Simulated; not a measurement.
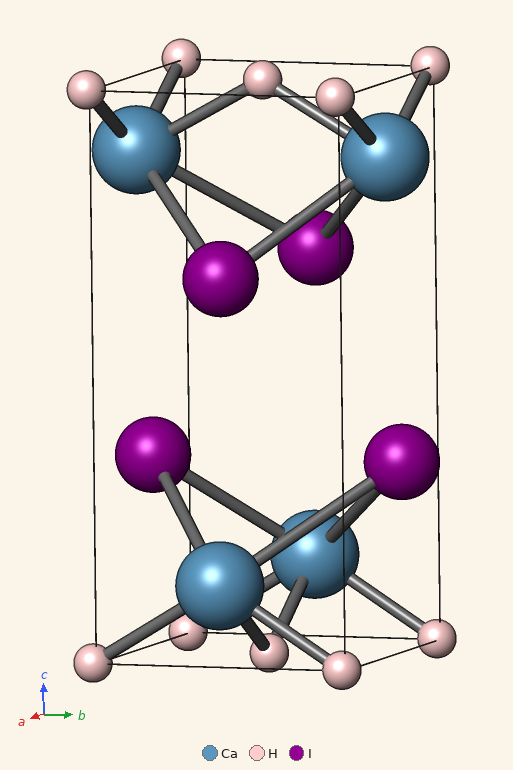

Drawn in the ball-and-stick manner and seen slightly off an axis. One unit cell is outlined, and atoms on its boundary appear in each equivalent place. Some atoms of the next cells are drawn as well. Cell: a = 4.21 Å, b = 4.10 Å, c = 8.82 Å, α = 88.78°, β = 88.06°, γ = 87.46°.

Provenance: a generated cell, made by putting these elements into a known structure type (the compound may or may not exist in this form), with the atoms shaken; not relaxed. It went into a calculation with the program.

Q: Characterise what is shown.

A: Its composition is CaHI. No point symmetry survives, so the space group is P1. It is a distorted form of a primitive tetragonal structure, space group P4/nmm (No. 129) within 0.45 Å: PbFCl type. With Z = 2, the cell contains 2 Ca, 2 H, 2 I.

The numbers come from an electronic-structure code, DFT, PAW plane waves, r2SCAN, using plane waves up to 500 eV, the zone sampled with 4×5×2 points, Fermi-Dirac smearing of 0.067 eV, no spin polarisation.

Q: What is the band gap, if any?

A: An insulator at this level, with a gap of 3.75 eV on the k-mesh.

Q: How are the electrons shared out in a Bader analysis?

A: Ca +1.54 e; H -0.77 e; I -0.77 e.

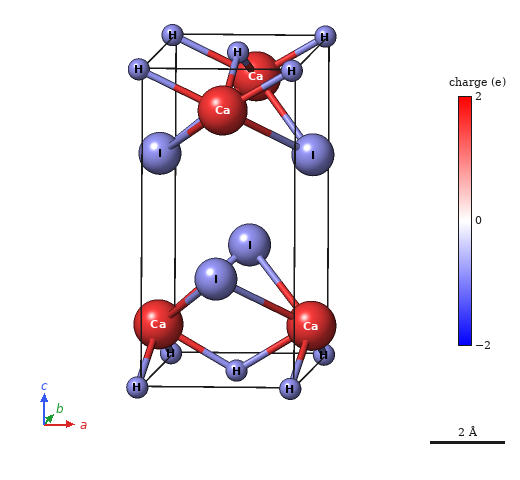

The atoms coloured by those charges. The run's cell of 6 atoms is drawn, so axes and origin can differ from the first picture.

Q: Is the structure in equilibrium?

A: No. The largest force is 0.63 eV/Å, on I. The pressure is -2.1 GPa, so the cell would contract. The stress isn't hydrostatic: its largest component is 3.3 GPa in size.

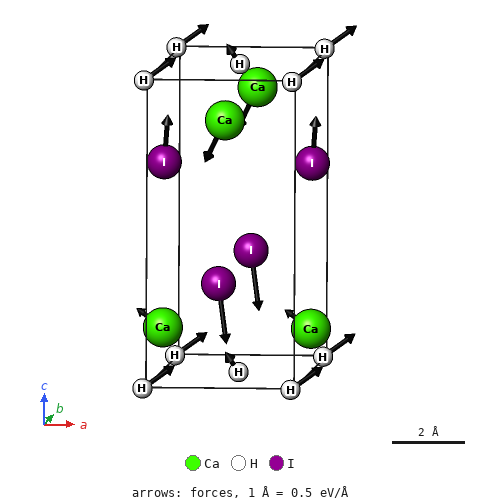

The forces as arrows. The run's cell of 6 atoms is drawn, so axes and origin can differ from the first picture.

Cost: the run behind this (6 atoms in its input) needed 58 s of wall time on one thread (processor not recorded). The program was a development build.
